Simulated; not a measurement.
```yaml
crystal:
  lattice:
    - [4.41780, 0.00000, 0.00000]
    - [-2.20890, 3.82593, 0.00000]
    - [0.00000, 0.00000, 3.75030]
  atoms:
    - { symbol: Lu, position: [0.00000, 0.00000, 0.00000] }
    - { symbol: Ge, position: [0.33333, 0.66667, 0.50000] }
    - { symbol: Ge, position: [0.66667, 0.33333, 0.50000] }
```

Space group P6/mmm; a structure generated by program, which may or may not match a known phase; computed without spin polarisation.

These are results of DFT PBE, scalar-relativistic, plane waves, PAW, not measurements.

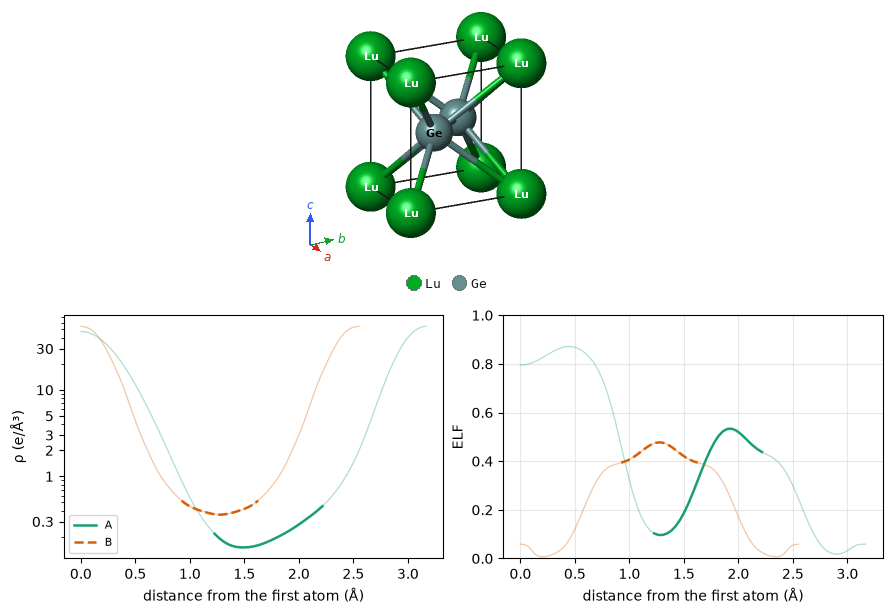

LuGe2. Valence pseudo-density and electron localisation function along straight lines between neighbouring atoms. Thin, pale parts lie inside the atomic spheres. The structure is drawn too.

Core electrons are frozen (PAW), and the valence fields are smoothed inside the atomic spheres.

Which curve belongs to which contact (Ge–Ge and Lu–Ge)? The first atom named is at distance zero.

Answer. Curve A: Lu–Ge (3.17 Å): ρ is about 0.15 e/Å³ halfway; the ELF peaks at about 0.55 in the valence shell of Ge, 1.2 Å from its nucleus, and is about 0.25 at the midpoint; no shared electron pair shows on this line. Curve B: Ge–Ge (2.55 Å): the density is about 0.36 e/Å³ at the midpoint; the ELF is about 0.50 at the midpoint.

Run time: the PBE cell relaxation behind this (3 atoms in its input) needed 88 s on one thread of Intel Xeon Platinum 8259CL (Skylake/Cascade Lake), with a peak memory of 0.58 GiB. Launch command: `dft run input.yaml --threads 1 --pin off --max-ram 2048MiB --backend cpu --events-out ev --progress --plain --runs-dir out`. The host was shared with other jobs. The program was a development build.
